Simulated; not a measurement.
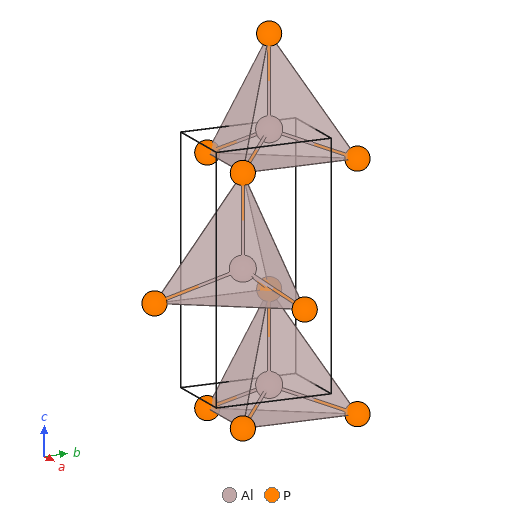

System: AlP, space group P6_3mc (No. 186) (cell built by us, not taken from a database). The picture shows the cell.

The given structure:
```
CELL_PARAMETERS angstrom
3.86657 0.00000 0.00000
-1.93328 3.34855 0.00000
0.00000 0.00000 6.35211
ATOMIC_POSITIONS crystal
Al 0.33333 0.66667 0.00016
Al 0.66667 0.33333 0.50016
P 0.33333 0.66667 0.37484
P 0.66667 0.33333 0.87484
```

Computed with an electronic-structure code: Born effective charges by linear response at the zone centre, in units of the proton charge, Cartesian axes of the given cell; DFT, r2SCAN, plane waves, PAW. Level: r2SCAN, no spin polarisation.

| setting | value |
| --- | --- |
| periodic directions | 3 |
| potentials | PAW |
| wave cutoff | 500 eV |
| k mesh | 6×6×4 |

Describe the result: the mean Born effective charge of each atom. The cases: Al 1; Al 2; P 1; P 2.

All are equal in size, 2.25 e, and the charges add up to 0.00 e. Al 1, Al 2, P 1 and P 2 are equally anisotropic; for Al 1: its diagonal components run from 2.19 to 2.35 e.

```json
{"atom": "Al 1", "mean Born effective charge (e)": "2.247", "Born charge xx (e)": "2.195", "Born charge zz (e)": "2.351"}
{"atom": "Al 2", "mean Born effective charge (e)": "2.247", "Born charge xx (e)": "2.195", "Born charge zz (e)": "2.351"}
{"atom": "P 1", "mean Born effective charge (e)": "-2.247", "Born charge xx (e)": "-2.195", "Born charge zz (e)": "-2.351"}
{"atom": "P 2", "mean Born effective charge (e)": "-2.247", "Born charge xx (e)": "-2.195", "Born charge zz (e)": "-2.351"}
```

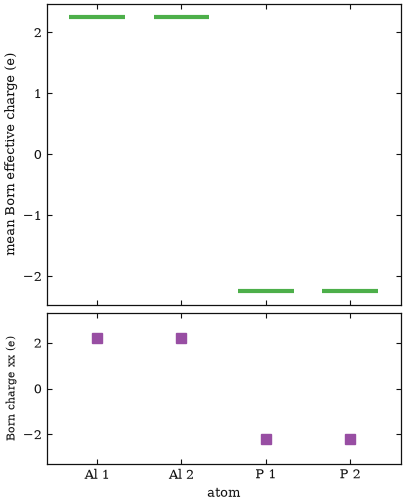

Cost: the run behind this (4 atoms in its input) took 54 s on 2 threads of AMD EPYC 7R13 (Zen 3), with a peak memory of 1.3 GiB. The command was `dft run input.yaml --threads 2 --pin off --max-ram 29491MiB --backend cpu --events-out ev --progress --plain --runs-dir out`. The host was shared, so the time is rough. The program was a development build.
